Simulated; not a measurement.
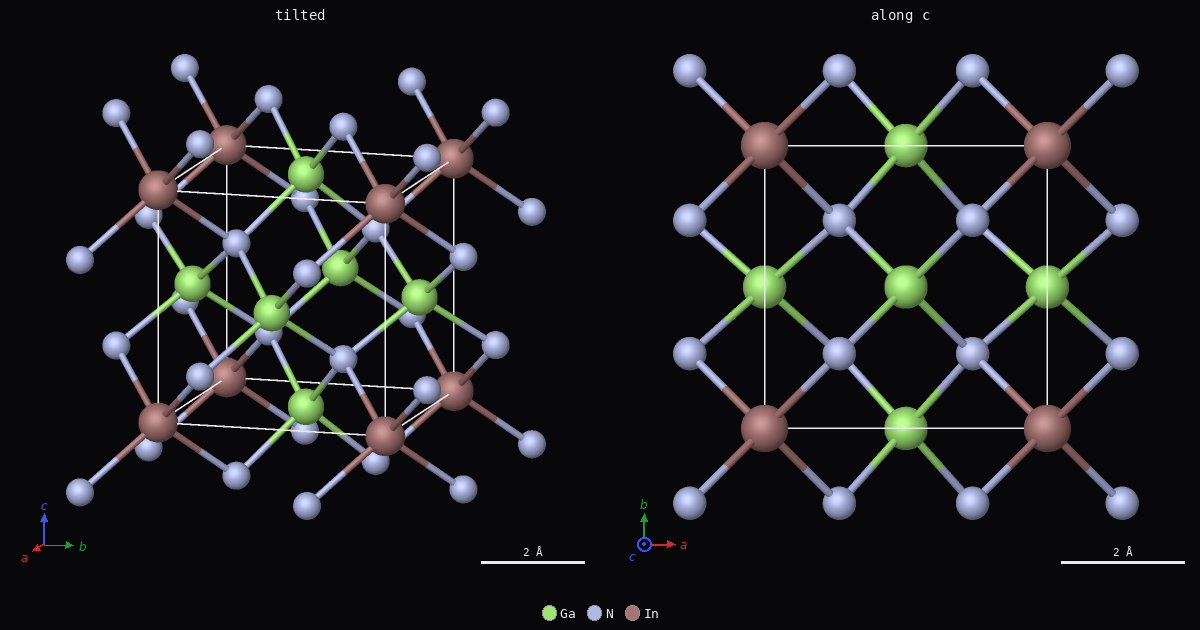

A ball-and-stick rendering, viewed slightly off an axis and along the c axis. The lines enclose the conventional unit cell; boundary atoms appear with their images. Some atoms of the next cells are drawn as well.

InGa₃N₄, space group P-43m (No. 215), a = 4.62 Å, b = 4.62 Å, c = 4.62 Å, α = 90.00°, β = 90.00°, γ = 90.00°.

The calculation used DFT, PBE, plane waves, PAW, with 420 eV cutoff, k-point mesh 6×6×6, Fermi-Dirac smearing of 0.02 eV, no spin polarisation.

### Classify it as metallic or gapped, with the value.

A semiconductor at this level, with a gap of 1.01 eV, direct.

### Under what pressure is the structure?

The computed pressure is 5.5 GPa (compressed: it would expand).

Provenance: a structure type filled with these elements by a generator (whether the compound takes this form wasn't checked). Earlier steps of the study, as a rule a relaxation of our own, may have changed the cell and positions, so they can lie some per cent off the listed ones. It went into a calculation with the program.

At this level of theory the run's own cell isn't at rest (compressed, at 5 GPa), so its distances can differ from those at equilibrium, the more so the softer the solid.

The PBE band structure behind this (8 atoms in its input) needed 2.6 s on 4 threads of Intel Xeon 6975P-C (Granite Rapids), with a peak memory of 0.53 GiB. The command was `dft run input.yaml --threads 4 --pin off --max-ram 6451MiB --backend cpu --events-out ev --progress --plain --runs-dir out`. The host was shared, so the time is rough. The program was a development build.
